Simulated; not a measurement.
System: tetragonally strained zincblende CaSe, space group I-4m2, 2 atoms in the primitive cell, relaxed with r2SCAN; a = 4.708 Å, c = 6.379 Å (tetragonal axes). Starting point: PBE, built-in PAW set, no spin polarisation, no spin-orbit coupling, 4×4×4 k mesh, 420 eV cutoff, fixed occupations. Many-body step: G0W0 with empty bands 294, screening cutoff 150 eV and frequency treatment contour deformation.

In PBE the smallest gap over these k points is 3.15 eV, with direct gaps of 3.25 eV at Γ, 3.52 eV at X and 5.04 eV at N.

What does G0W0 give?

Answer. Over the k points that were corrected, the smallest gap goes from 3.15 eV in PBE (N to Γ) to 4.50 eV in G0W0 (N to Γ), a change of +1.35 eV (+43 %). Counted from the valence top, the lowest empty level moves by +1.35 eV at Γ, +1.72 eV at X and +2.10 eV at N; over the 13 points that were corrected the shifts run from +1.35 to +2.10 eV: a spread of 0.75 eV on a mean of 1.87 eV, so one scissor shift doesn't describe this level. Only two empty levels a point were corrected, so a higher one could drop under them. The top filled level also moves against the valence top, by −0.11 eV at P. The quasiparticle weight (renormalisation factor) lies between 0.76 and 0.81 for the top filled and first empty levels.

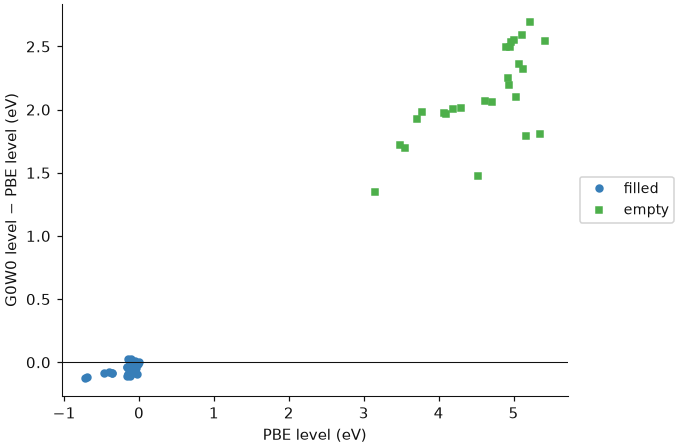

Change of each level from PBE to G0W0 against its PBE energy, both sets counted from their own valence top.

```csv
k point,PBE direct gap (eV),G0W0 direct gap (eV)
Γ,3.25,4.57
X,3.52,5.33
N,5.04,7.14
```

Spin-orbit coupling is left out, which matters for Se. The k mesh is thin for GW. The usual form of CaSe is rocksalt. Bands, cutoffs and mesh are finite, so these values aren't at the basis limit.

Cost: the run behind this (2 atoms in its input) needed 1.9 min (wall time) on 4 threads of Arm Neoverse V1, with a peak memory of 1.3 GiB. The command was `dft run input.yaml --threads 4 --pin off --max-ram 4608MiB --backend cpu --events-out ev --progress --plain --runs-dir out`. The host was shared with other jobs. The program was a development build.
